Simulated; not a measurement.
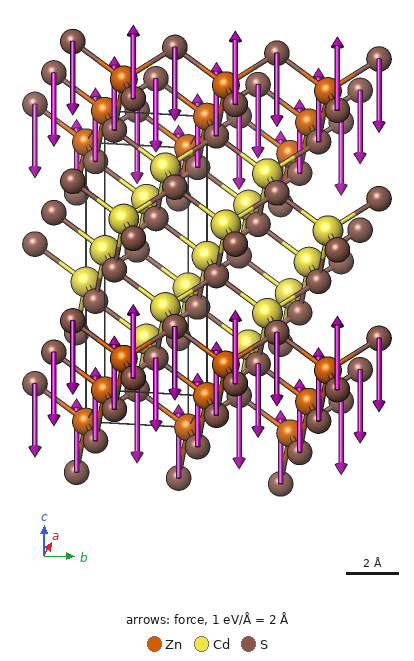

Starting geometry of a crystal of ZnCd₃S₄ (a generated structure, set up in P-4m2) (coarse preliminary run) with the computed forces as purple arrows. Style: ball-and-stick. Shown: the cell of the calculation, repeated 2 × 2 × 1 with one cell outlined, from a free direction.

All numbers below come from DFT PBE, scalar-relativistic, plane waves, PAW. Settings: plane-wave cutoff 420 eV; k-point mesh 4 × 4 × 2; occupations gaussian; smearing width 0.1 eV; no spin polarisation; cell and atoms relaxed; force threshold 0.04 eV/Å; at most 70 steps.

**Is this structure relaxed? If not, where do the atoms go?**

It isn't relaxed: the largest force vector, on S atoms, is 1.50 eV/Å. The final displacements follow the starting forces only in part (cosine between the two patterns 0.83). After 2 accepted moves (3 points after the start) the energy has fallen by 70.9 meV per atom. Largest force component: 1.5 eV/Å at the start, 0.015 eV/Å at the end. The pressure goes from 6.17 to −0.02 GPa. The SCF was repeated once at an unchanged geometry on a basis and grid sized afresh for the cell, which shifted the energy by 0.4 meV per atom at most. The largest moves relative to the cell, 0.21 Å, are those of S atoms. By element the largest moves are S 0.21 Å, Cd 0.14 Å. Zn stays in place. Cell: a = b 4.001 → 4.104 Å (+2.6 %), c 11.315 → 11.625 Å (+2.7 %). Volume +8.1 %. Among the contacts that change: Cd–S 2.450 → 2.556 Å, S–Zn 2.450 → 2.399 Å. Bond angles that change, for instance: S–Zn–S 109.5° → 117.6°, Zn–S–Zn 109.5° → 117.6°, S–Zn–S 109.5° → 105.6°. The space group stays P-4m2 (No. 115). Cost: 62 s on 1 thread of Intel(R) Xeon(R) Platinum 8259CL CPU @ 2.50GHz (Skylake/Cascade Lake), on a shared host, peak memory 0.52 GiB.
